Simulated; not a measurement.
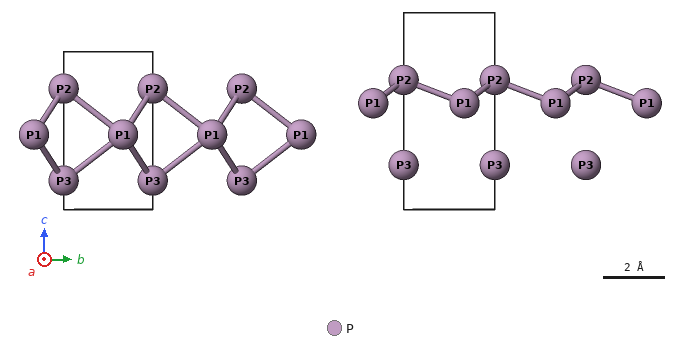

Two geometries of a crystal of P (a generated structure, set up in P3m1) (coarse preliminary run), drawn at one scale. One is the start of a relaxation, the other its converged end. The picture is a ball-and-stick view of the cell of the calculation, repeated 1 × 2 × 1 with one cell outlined, seen along the a axis.

Computed with an electronic-structure code, DFT PBE, scalar-relativistic, plane waves, PAW. Settings: plane-wave cutoff 420 eV; k-point mesh 6 × 6 × 4; occupations gaussian; smearing width 0.1 eV; no spin polarisation; cell and atoms relaxed; force threshold 0.04 eV/Å; at most 70 steps.

Question: Which of the two is the end point?

Answer: The left one is the relaxed one. The largest move relative to the cell is that of P2, 0.56 Å along +c. The volume changes by −23.4 %, with a = b 3.460 → 3.382 Å (−2.3 %), c 6.474 → 5.190 Å (−19.8 %). Some distances before and after: P2–P3 3.677 → 2.167 Å, P1–P3 2.848 → 2.469 Å, P1–P2 2.140 → 2.469 Å. New near contacts form: P2–P3 (3.68 → 2.17 Å). Bond angles that change, for instance: P2–P1–P2 107.9° → 86.4°. The space group (tolerance 0.01 Å) goes from P3m1 (No. 156) to P-6m2 (No. 187). The energy falls by 663 meV per atom in 12 accepted moves (14 points after the start). The largest force component goes from 3 to 0.0067 eV/Å. Pressure: 2.55 GPa at the start and −0.01 GPa at the end. The line search rejected the trial step at point 8 of the run, counted from 0. At 1 point the geometry stayed and the basis and grid were re-selected for the new cell (energy shift of 0.2 meV per atom at most each time).

Time and hardware: the PBE cell relaxation behind this (3 atoms in its input) took 30 s (wall time) on one thread of Arm Neoverse V2, with a peak memory of 0.31 GiB. Command: `dft run input.yaml --threads 1 --pin off --max-ram 2560MiB --backend cpu --events-out ev --progress --plain --runs-dir out`. The host was shared with other jobs. The program was a development build.
